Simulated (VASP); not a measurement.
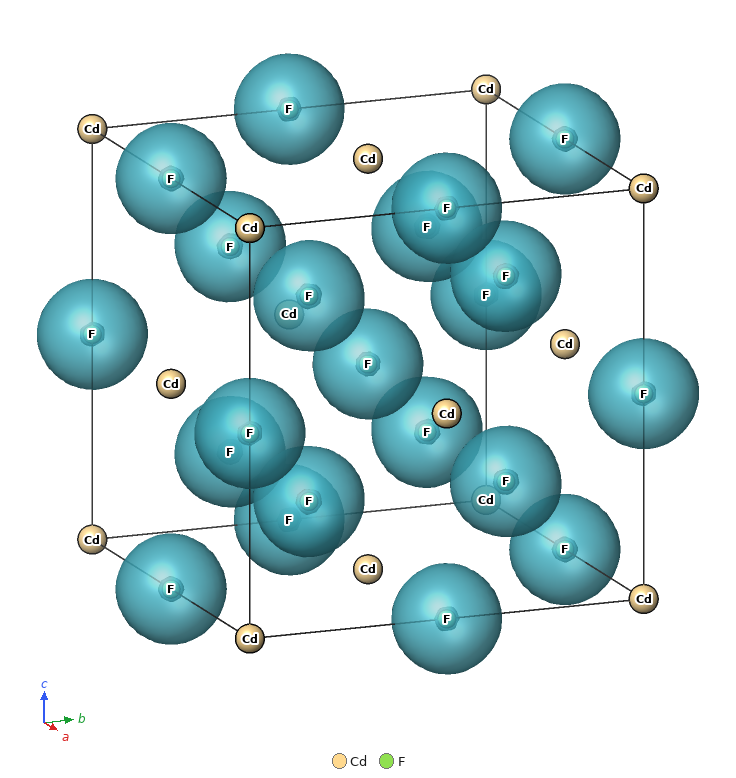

CdF3. Isosurface of the electron localisation function at 0.65 (cyan), seen at an oblique angle. Core shells and regions of very low density are left out.

Space group Fm-3m; a cell that goes back to a database of computed crystals (as listed there, or changed since), not necessarily the ambient phase; a generated structure, not necessarily the stable one; computed pressure about −13 GPa in this cell.

These are results of VASP, Kohn-Sham DFT of a periodic cell, PBE, VASP PAW PBE potentials, recommended, not measurements.

Core electrons are frozen (PAW), and the valence fields are smoothed inside the atomic spheres.

### What do the ELF domains correspond to?

The surface consists of twelve regions wrapped around F (the valence shell of each), counted in one cell of 16 atoms. Regions shared between cells count once. Along the contacts the grid gives the following. Cd–F (2.94 Å): the ELF is about 0.05 at the midpoint; no shared electron pair shows on this line. F–F (2.94 Å): the ELF is about 0 at the midpoint: no localised pair shows between them.

The PBE single point behind this (4 atoms in its input) took 47 s on one MPI rank of AMD EPYC 7R43 (Zen 3). Command: `mpirun -np 1 vasp_std > vasp.out`. The host was shared with other jobs, which can slow a run.
